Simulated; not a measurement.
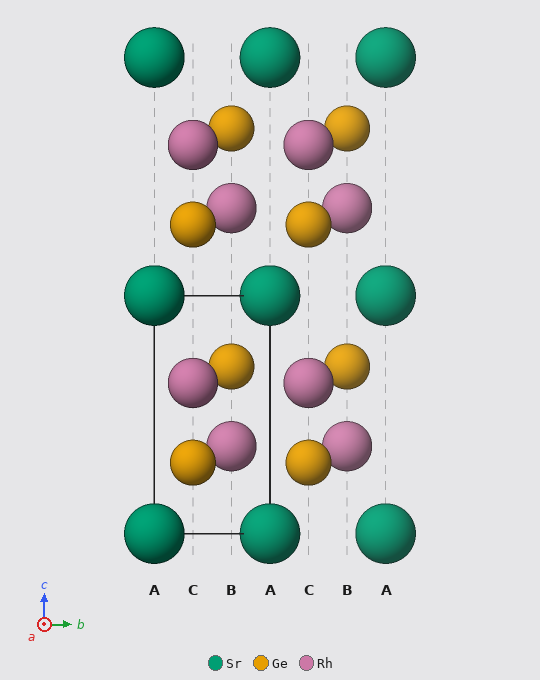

The picture looks along a close-packed row of the hexagonal mesh; c points upwards. The dashed lines mark the three columns A (0, 0), B (1/3, 2/3) and C (2/3, 1/3). The sequence starts with the first layer at or above the cell's origin.

System SrGe2Rh2; source of the atomic positions: coordinates from a relaxation with DFT PBE, scalar-relativistic, plane waves, PAW; the starting structure was generated, so it need not be a known form of this composition.

Question: List the layers of one repeat.

Answer: Sr(A) – Ge(C) – Rh(B) – Rh(C) – Ge(B) (five layers in 7.35 Å).

Question: How are the Ge layers alone stacked?

Answer: Ge layers alone: CB, the hexagonal type.

Question: Which positions between or in the Ge layers do the other atoms fill?

Answer: Rh: two tetrahedral sites; Sr: one octahedral site (per hexagonal cell).

Heights of the layers:

```tsv
layer	atoms (column)	height (Å)	to next (Å)
1	Sr(A)	0.00	2.19
2	Ge(C)	2.19	0.51
3	Rh(B)	2.70	1.95
4	Rh(C)	4.65	0.51
5	Ge(B)	5.16	2.19
```

Timing: the PBE cell relaxation behind this (5 atoms in its input) took 1.9 min of wall time on one thread of Arm Neoverse V1, with a peak memory of 0.61 GiB. The command was `dft run input.yaml --threads 1 --pin off --max-ram 2560MiB --backend cpu --events-out ev --progress --plain --runs-dir out`. The host was shared, and the program was a development build.
